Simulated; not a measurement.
HfSiO4

The calculation's input:

```
crystal:
  lattice:
    - [4.72049878, 0.0, 0.0]
    - [0.0, 3.24750128, 0.0]
    - [0.0, 0.0, 6.49500256]
  atoms:
    - { symbol: Hf, position: [0.25, 0.25, 0.125] }
    - { symbol: Hf, position: [0.75, 0.75, 0.875] }
    - { symbol: O, position: [0.44720788, 0.25, 0.875] }
    - { symbol: O, position: [0.55279212, 0.75, 0.125] }
    - { symbol: O, position: [0.05279212, 0.75, 0.125] }
    - { symbol: O, position: [0.94720788, 0.25, 0.875] }
    - { symbol: Si, position: [0.25, 0.25, 0.625] }
    - { symbol: Si, position: [0.75, 0.75, 0.375] }
    - { symbol: O, position: [0.44720788, 0.25, 0.375] }
    - { symbol: O, position: [0.55279212, 0.75, 0.625] }
    - { symbol: O, position: [0.05279212, 0.75, 0.625] }
    - { symbol: O, position: [0.94720788, 0.25, 0.375] }
kpoints:
  mp_grid: { grid: [6, 8, 4] }
hamiltonian:
  xc: pbe
scf:
  occupations: { method: fermi_dirac, width: 0.02 }
relax:
  f_tol: 0.005
  cell: {}
output:
  write_density: true
  write_potential: true
  elf: true
  volumetric_format: npy
```

Below, planes, directions and counts refer to the conventional cell (a = 5.43 Å, b = 3.63 Å, c = 6.87 Å, α = 90.00°, β = 102.09°, γ = 90.00°).

The fields are those of the run's last geometry, not of the input's.

Space group P2₁/m; a cell that goes back to a database of computed crystals (as listed there, or changed since), not necessarily the ambient phase; started from the tetragonal host prototype, which need not be the ambient phase.

The calculation used DFT, PBE, plane waves, PAW.

The density is the valence pseudo-density of a PAW calculation; it isn't the true density close to the nuclei.

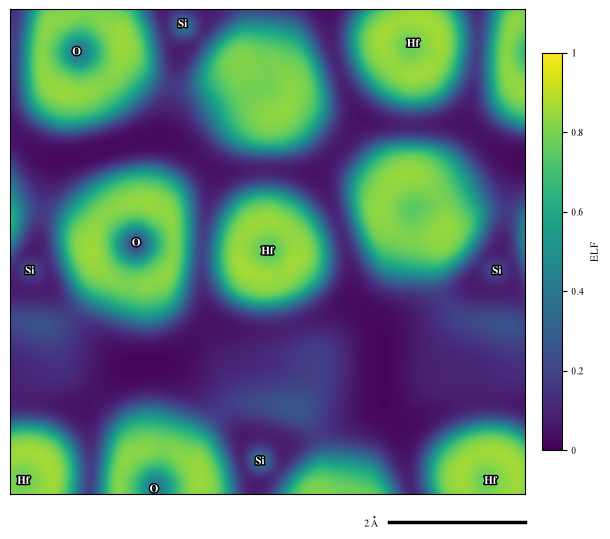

Figure 1. ELF on the (11̄0) plane of the conventional cell.

> Describe what can be read from this map.

Atoms in the plane: Hf, Si and O. Atoms just off the plane (O, 0.4 Å away) can leave unmarked features too. Si–O (1.64 Å): the ELF peaks at about 0.85 between the atoms. Hf–O (1.93 Å): the ELF peaks at about 0.80 in the valence shell of O, 0.6 Å from its nucleus, and drops to about 0.20 between the two atoms: no localised pair shows between them. The features right at Hf lie inside the PAW spheres, where the map follows smoothed inner orbitals and isn't to be read closely.

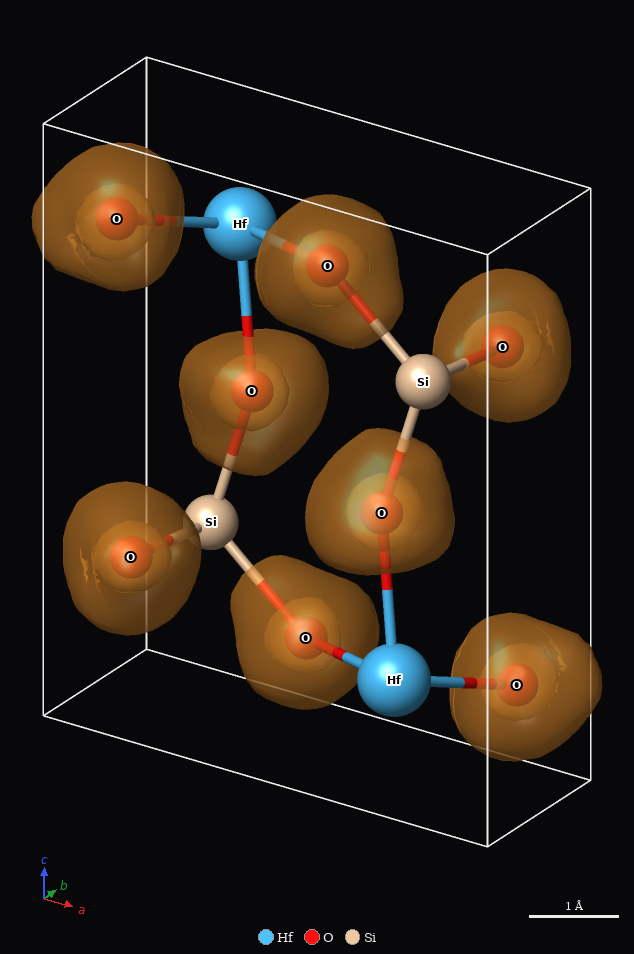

Figure 2. Isosurface of the ELF at 0.75 (orange), seen slightly off an axis. Core shells and regions of very low density are left out. Sticks mark near contacts.

> Where are the electrons localised?

At this value the surface marks out six regions on O in which the atom's valence shell and bonds are merged and two regions wrapped around O (the valence shell of each), counted in one cell of 12 atoms. Any copies at cell faces, edges or corners count once.

> Does the calculation make it a metal, or give it a gap?

It is gapped, with a Kohn–Sham gap of 4.7 eV on the k-point mesh (the band edges may lie off the mesh, which would make the gap smaller).

The PBE relaxation behind this (12 atoms in its input) took 2.4 min (wall time) on one NVIDIA H100 GPU, with 2 threads of AMD EPYC 7R13 (Zen 3). The machine was shared with other jobs. The program was a development build.
